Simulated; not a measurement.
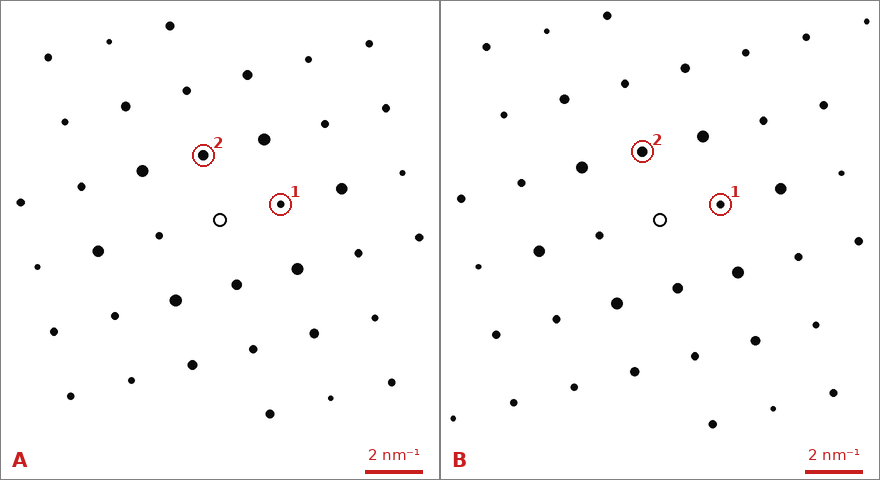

Kinematic electron diffraction patterns (120 kV, B = 0.5 Å², same scale) along [100] of the run's own cell, for the start and the end of one relaxation of KI with the program, DFT PBE, scalar-relativistic, plane waves, PAW. k mesh 6×6×6. The start is a generated model structure, and the relaxation ends in the nearest stationary point of its symmetry, not necessarily the ground state. Spot 1 is 0 0 -1 and spot 2 is 0 1 0 in both.

Start structure:

```
CELL_PARAMETERS angstrom
4.64367 0.00000 0.00000
-2.32184 4.02154 0.00000
0.00000 0.00000 4.52920
ATOMIC_POSITIONS crystal
K 0.00000 0.00000 0.00000
I 0.66667 0.33333 0.50000
```

**Which pattern belongs to the start structure, and which to the relaxed one?**

B is the start: its cell gives d(1) = 4.529 Å, d(2) = 4.022 Å and an angle of 90.0°. A is the relaxed structure, with d(1) = 4.498 Å (-0.7 %), d(2) = 4.236 Å (+5.3 %) and 90.0°.

**What did the relaxation do to the structure and the energy?**

The volume changed by +10.2 % to 46.60 Å³ an atom; the fractional coordinates hardly changed; the space group stayed P-6m2 (No. 187); the free energy fell by 18 meV an atom. Relaxed cell: a = 4.892 Å, b = 4.892 Å, c = 4.498 Å, α = 90.00°, β = 90.00°, γ = 120.00°.

Run time: the PBE cell relaxation behind this (2 atoms in its input) took 12 s of wall time on one thread of Intel Xeon 6975P-C (Granite Rapids), with a peak memory of 0.43 GiB. Launch command: `dft run input.yaml --threads 1 --pin off --max-ram 2560MiB --backend cpu --events-out ev --progress --plain --runs-dir out`. The host was shared, so the time is rough. The program was a development build.
